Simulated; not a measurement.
**Density-of-states calculation of CaNiGeH (part 2 of 2)**

CaNiGeH (P1, 8 atoms in the cell); DFT with r2SCAN, PAW plane waves, Ueff = 5.43 eV on Ni d, spin-polarised; cutoff 500 eV, 5×5×3 k-mesh, Gaussian smearing of 0.1382 eV, collinear spins. The structure is a deliberately distorted cell.

```
this state was not tested for a lower state beside it, because the mixer in use, unlike msr1, does not test its closes by its own steps (another_mixer; see scf.mixing.algorithm and scf.lower_state_search)
SCF converged after 22 iterations
Magnetization: 1.1329 μB (43.5664 up, 42.4336 down)
Absolute magnetization: 1.6504 μB (∫|ρ↑−ρ↓|, with the PAW one-centre terms)
Spin contamination: 0.2636 ħ² per cell (⟨S²⟩ above its minimum at these occupations)
Per-site moments (μB) at R_I (Å): [(-0.000895448270857524, 0.9125957550568181), (0.0006802406088447871, 0.904571194236356), (0.6963236218971142, 0.9233563232205452), (0.6597389131687048, 0.9384014720628802), (-0.019579972727338867, 0.9691645726211645), (-0.01799875452169, 0.9233563232205452), (-0.0027305860860058614, 0.9125957550568181), (-0.0027334559957293736, 0.904571194236356)]
Free energy (F): -23970.989913 eV
Harris-Foulkes:  -23970.989913 eV  (|F-HF|=5.89e-8)
Internal energy: -23970.973577 eV  (E = F + TS)
E sigma→0 (E₀):  -23970.981745 eV
Entropy (-TS):   -0.016337 eV (-2.042 meV/atom)
Fermi energy:    9.799169 eV
--- Per-component energies (eV) ---
  E_band       = -1432.192334
  E_kinetic    = 1377.284039
  E_local      = -19391.928213  (includes V_loc(G=0)·N_el)
  E_nonlocal   = 2261.639689
  E_hartree    = 8504.576554
  E_xc         = -589.042751
  E_vxc        = -785.259946  (∫ρ·V_xc dr)
  E_hubbard    = 3.724622  (on-site DFT+U / exact-exchange correction)
  E_vhub       = -40.802314  (the Hubbard potential's part of the band-sum identity)
  E_paw        = -9094.429575  (= ΣΔE_a)
  E_vpaw       = -1912.032580  (= ΣTr[D̂ρ^β])
  E_aug_tail   = -0.000340  (compensation charges beyond the density's cutoff)
  E_vtau       = 49.735013  (kinetic-family band-sum trace: ∫τ·v_τ [+ j·A + Jᵃ·Aᵃ] dr)
  E_ewald      = -7039.584602
  E_core_change = -3.212999  (= ΣΔE_core)
  E_smearing   = -0.016337  (= −TS)
  E_closure    = -0.000000  (closes the sum)
  Σ components = -23970.989913   (vs F -23970.989913, Δ=0.00e0)
--- Forces (eV/Å), atoms counted from 1 ---
  atom   1  Ca    -0.38059455     0.54457847    -0.50917984
  atom   2  Ca     0.10261658    -0.59735853     0.07771391
  atom   3  Ni     0.00854545    -0.71178105     0.61372906
  atom   4  Ni    -0.04481339    -0.64574887     0.57792968
  atom   5  Ge    -0.02138592     0.59001136    -0.76197641
  atom   6  Ge     0.49956438     0.65587344    -0.36775873
  atom   7  H     -0.33288015     0.26440068    -0.12210537
  atom   8  H      0.16894245    -0.10000516     0.49160704
  max |Σ_I F_I| component: 4.07e-5 eV/Å
--- Stress (GPa, compression-positive) ---
        4.915914      -0.872556       1.038989
       -0.872535       0.743802      -1.913040
        1.038991      -1.913000       1.099591
  P = ⅓ Tr σ = 2.2531 GPa (22.531 kbar)
--- Band table (eV; the first three rows and the last of 76) ---
  k-point 0 ↑: bands = ["-96.9414", "-96.7963", "-56.3103", "-56.2595", "-56.1653", "-56.0741", "-55.0678", "-54.9697", "-32.3810", "-32.2306", "-14.9078", "-14.9047", "-14.8920", "-14.8795", "-14.8590", "-14.8581", "-14.8487", "-14.8424", "-14.8311", "-14.8003", "-12.5656", "-12.5515", "-12.4905", "-12.4119", "-12.3767", "-12.3358", "-1.0061", "0.8307", "3.7020", "3.9968", "4.6805", "4.9270", "5.0414", "5.3104", "5.7218", "5.9339", "5.9756", "6.0903", "6.2132", "7.2840", "8.1766", "9.1931", "9.6072", "10.9009", "11.7317", "12.4988", "12.8851", "13.3117", "13.7130", "13.7864", "14.2858", "14.7297", "15.1802", "15.2867"]
  k-point 1 ↑: bands = ["-96.9414", "-96.7963", "-56.3103", "-56.2595", "-56.1653", "-56.0741", "-55.0678", "-54.9697", "-32.3810", "-32.2306", "-14.9078", "-14.9048", "-14.8921", "-14.8795", "-14.8590", "-14.8582", "-14.8487", "-14.8424", "-14.8311", "-14.8003", "-12.5638", "-12.5517", "-12.4905", "-12.4125", "-12.3779", "-12.3358", "-0.9460", "0.7194", "3.6998", "3.9364", "4.7343", "4.9766", "5.0432", "5.3100", "5.7495", "5.9777", "6.0979", "6.1531", "6.3159", "7.2159", "8.0301", "8.5894", "9.1736", "11.7310", "12.3389", "12.6735", "12.8603", "13.3543", "13.6773", "13.7404", "14.5134", "14.6994", "15.1639", "15.4121"]
  k-point 2 ↑: bands = ["-96.9414", "-96.7963", "-56.3103", "-56.2595", "-56.1653", "-56.0741", "-55.0678", "-54.9697", "-32.3810", "-32.2306", "-14.9078", "-14.9048", "-14.8921", "-14.8795", "-14.8590", "-14.8582", "-14.8487", "-14.8424", "-14.8311", "-14.8003", "-12.5636", "-12.5518", "-12.4905", "-12.4133", "-12.3773", "-12.3358", "-0.9425", "0.7106", "3.6999", "3.9412", "4.7517", "4.9786", "5.0434", "5.3099", "5.7488", "5.9784", "6.0824", "6.1586", "6.3209", "7.1648", "8.2214", "8.4222", "9.1728", "11.5362", "12.3953", "12.7748", "12.8878", "13.4461", "13.6159", "13.7337", "14.5816", "14.8563", "15.2930", "15.3924"]
  k-point 37 ↓: bands = ["-95.7395", "-95.6620", "-54.8098", "-54.7664", "-54.7519", "-54.6677", "-54.5880", "-54.5064", "-32.3774", "-32.2250", "-14.9159", "-14.9088", "-14.8963", "-14.8768", "-14.8709", "-14.8648", "-14.8584", "-14.8468", "-14.8296", "-14.8131", "-12.5931", "-12.5587", "-12.5363", "-12.4118", "-12.4007", "-12.3689", "0.0491", "0.7860", "4.8445", "4.9844", "5.3794", "5.5736", "5.8442", "6.0700", "6.2885", "6.4628", "6.6112", "6.8258", "7.4115", "8.2144", "8.4842", "9.0094", "10.2661", "11.0618", "11.5453", "11.6375", "13.5772", "13.9374", "14.0376", "14.3745", "14.7271", "14.8654", "15.2341", "15.4097"]
Occupation matrices written to [file]
--- Löwdin populations: 8 sites ---
  site symbol       q [e]    m [muB]
     0     Ca      8.3952    -0.0019
     1     Ca      8.3819    -0.0015
     2     Ni     17.5086     0.6850
     3     Ni     17.5314     0.6468
     4     Ge     14.9834    -0.0606
     5     Ge     15.0282    -0.0557
     6      H      1.6361    -0.0035
     7      H      1.6316    -0.0036
  spilling = 0.010509 (of n_electrons = 86.000000)
--- Bader charges: 8 sites ---
  site symbol  charge [e]  shift [e]    m [muB]
     0     Ca      1.4475     0.0001    -0.0031
     1     Ca      1.4365     0.0001     0.0002
     2     Ni     -0.3149     0.0035     0.6616
     3     Ni     -0.3416     0.0034     0.6188
     4     Ge     -0.3664     0.0030    -0.0661
     5     Ge     -0.3911     0.0038    -0.0712
     6      H     -0.7381     0.0001    -0.0037
     7      H     -0.7319     0.0000    -0.0035
  estimated error of the sums over rays = 6.6e-4 e
```

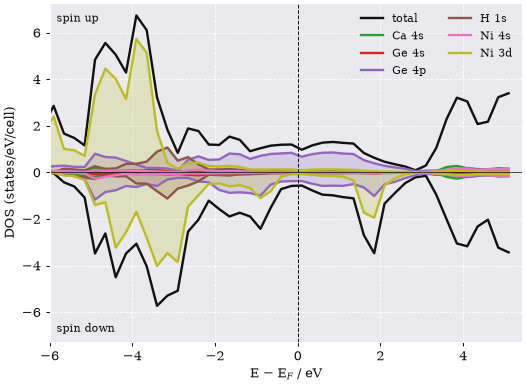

**Figure 1.** Density of states (projected on Löwdin-orthogonalised atomic shells), with energies from the Fermi level. There are states at the Fermi level: a metal at this level of theory.

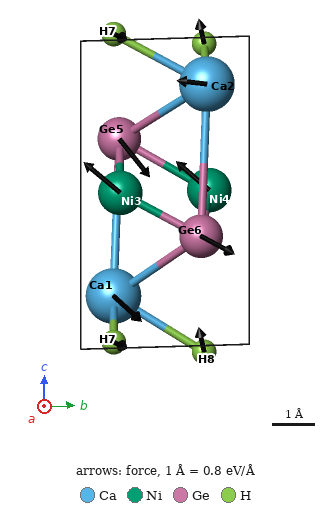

**Figure 2.** Forces on the atoms as black arrows (ball-and-stick view of the cell of the calculation, along the a axis; atoms are numbered from 1 in the order of the input). The largest act on Ge5 (0.96 eV/Å); Ni3 (0.94 eV/Å); Ge6 (0.90 eV/Å); Ni4 (0.87 eV/Å), among others. The geometry is not a stationary point of this energy.

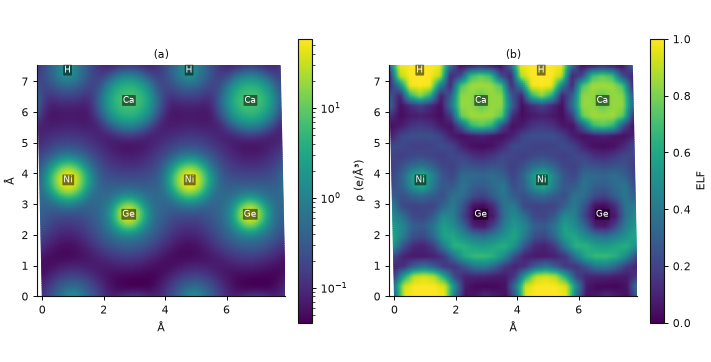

**Figure 3.** (a) valence pseudo-density; (b) electron localisation function on the plane of lattice vectors 1 and 3 of the input at fractional height 0.749 along vector 2, 2 × 1 cells, interpolated from points about 0.3 Å apart. The plane passes within 0.2 Å of Ca, Ni, Ge and H sites. The density in this plane falls to 0.045 e/Å³ at its lowest. The fields are smooth PAW fields, not the true ones close to the nuclei.

This output came from the following input.

Input
```yaml
crystal:
  lattice:
    - [3.956185, 0.023996, -0.04328]
    - [0.023996, 4.104209, 0.05838]
    - [-0.08397, 0.113266, 7.515029]
  atoms:
    - { symbol: Ca, position: [0.277293, 0.193796, 0.169669], spin: 0.0 }
    - { symbol: Ca, position: [0.748781, 0.749143, 0.848432], spin: 0.0 }
    - { symbol: Ni, position: [0.742264, 0.234347, 0.503671], spin: 2.0 }
    - { symbol: Ni, position: [0.235196, 0.763113, 0.504102], spin: 2.0 }
    - { symbol: Ge, position: [0.247549, 0.228432, 0.678775], spin: 0.0 }
    - { symbol: Ge, position: [0.726711, 0.715093, 0.35507], spin: 0.0 }
    - { symbol: H, position: [0.789923, 0.195751, 0.019567], spin: 0.0 }
    - { symbol: H, position: [0.249322, 0.732781, 0.979835], spin: 0.0 }
kpoints:
  mp_grid: { grid: [5, 5, 3], shift: [0.0, 0.5, 0.0] }
magnetization:
  spin_polarized: true
scf:
  occupations: { method: gaussian, width: 0.1382 }
  lower_state_search: "off"
  max_iter: 200
hamiltonian:
  pseudopotentials: { kind: paw }
  xc: r2scan
  hubbard:
    projectors: all-electron-ortho-atomic
    sites: [{ species: Ni, l: d, u_eff: 5.43 }]
basis:
  ecutwfc: 500
  fft_grid_basis: typed
output:
  forces: true
  stress: true
  eigenvalues: true
  bader: true
  populations: true
  elf: true
  write_potential: true
  volumetric_format: npy
  dos:
    e_range: [-12, 8]
    de: 0.05
    projected: { site_lists: { Ca: [Ca], Ge: [Ge], H: [H], Ni: [Ni] } }
checkpoint:
  read: saved_state
```

Key numbers

- outcome: converged
- space group (tolerance 0.01 Å): P1 (1)
- electrons treated: 86
- free energy: −23970.9899 eV
- Fermi energy: 9.799 eV
- net moment of the cell: 1.13 μB
- integrated absolute moment: 1.65 μB
- pressure: 2.25 GPa
- electronic character: metal
- largest force (length of the vector): 0.964 eV/Å
- hardware: 1 thread of an x86-64 CPU, shared host
- wall time: 9 min
- peak memory: 1.1 GiB

Warnings of the run: the state was not tested for a lower one.
